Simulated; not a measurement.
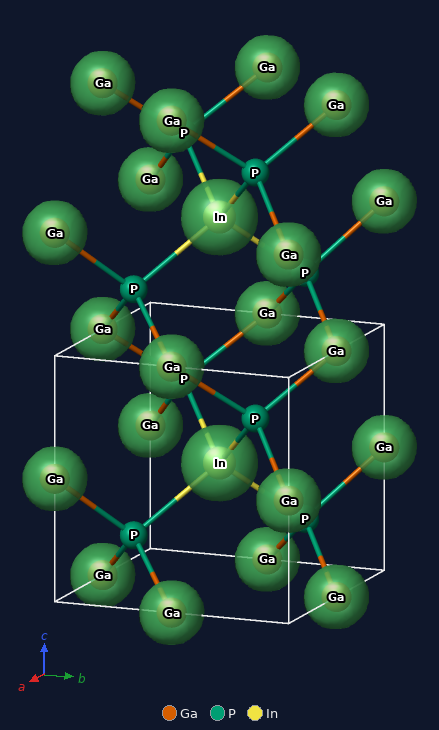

*InGa3P4. Isosurface of the valence charge density (pseudo) at 1 e/Å³ (green), seen slightly off an axis. Sticks mark near contacts.*

Space group P-43m; started from the ordered alloy on zincblende lattice prototype, which need not be the ambient phase; computed pressure about 2 GPa in this cell.

Method: DFT, PBE, plane waves, PAW.

Core electrons are frozen (PAW), and the valence fields are smoothed inside the atomic spheres.

Input

```
crystal:
  lattice:
    - [5.5664661521, 0.0, 0.0]
    - [0.0, 5.5664661521, 0.0]
    - [0.0, 0.0, 5.5664661521]
  atoms:
    - { symbol: Ga, position: [0.5, 0.0, 0.0] }
    - { symbol: P, position: [0.760224476, 0.239775524, 0.239775524] }
    - { symbol: Ga, position: [0.0, 0.5, 0.0] }
    - { symbol: P, position: [0.239775524, 0.760224476, 0.239775524] }
    - { symbol: Ga, position: [0.0, 0.0, 0.5] }
    - { symbol: P, position: [0.239775524, 0.239775524, 0.760224476] }
    - { symbol: In, position: [0.5, 0.5, 0.5] }
    - { symbol: P, position: [0.760224476, 0.760224476, 0.760224476] }
kpoints:
  mp_grid: { grid: [6, 6, 6] }
  band_path:
    path:
      - [[0.0, 0.0, 0.0], [-1.808152433337e-50, 0.5, -1.869956487984e-33], [0.5, 0.5, -1.304842915052e-33], [0.0, 0.0, 0.0], [0.5, 0.5, 0.5], [-1.808152433337e-50, 0.5, -1.869956487984e-33]]
      - [[0.5, 0.5, 0.5], [0.5, 0.5, -1.304842915052e-33]]
    npoints: 10
hamiltonian:
  xc: pbe
scf:
  occupations: { method: fermi_dirac, width: 0.02 }
  n_extra_bands: 6
output:
  forces: true
  stress: true
  eigenvalues: true
  write_density: true
  write_potential: true
  elf: true
  volumetric_format: npy
```

Launched as:

```sh
dft run input.yaml --threads 4 --pin off --max-ram 6451MiB --backend cpu --events-out ev --progress --plain --runs-dir out
```

Below, planes, directions and counts refer to the conventional cell (a = 5.57 Å, b = 5.57 Å, c = 5.57 Å, α = 90.00°, β = 90.00°, γ = 90.00°).

Question: Which contacts does the surface bridge?

Answer: At this value the density breaks into separate islands; it holds about 50 % of the electrons treated as valence (semicore included). It bridges none of the near contacts. It is pinched off along the sampled Ga–P (2.38 Å) and In–P (2.51 Å) contacts. On the grid the lowest density along these lines, outside the cores, is 0.51 e/Å³ (Ga–P, 2.38 Å) and 0.48 e/Å³ (In–P, 2.51 Å).

Cost: the PBE band structure behind this (8 atoms in its input) took 13 s of wall time on 4 threads of Arm Neoverse V1, with a peak memory of 0.62 GiB. The host was shared, so the time is rough. The program was a development build.
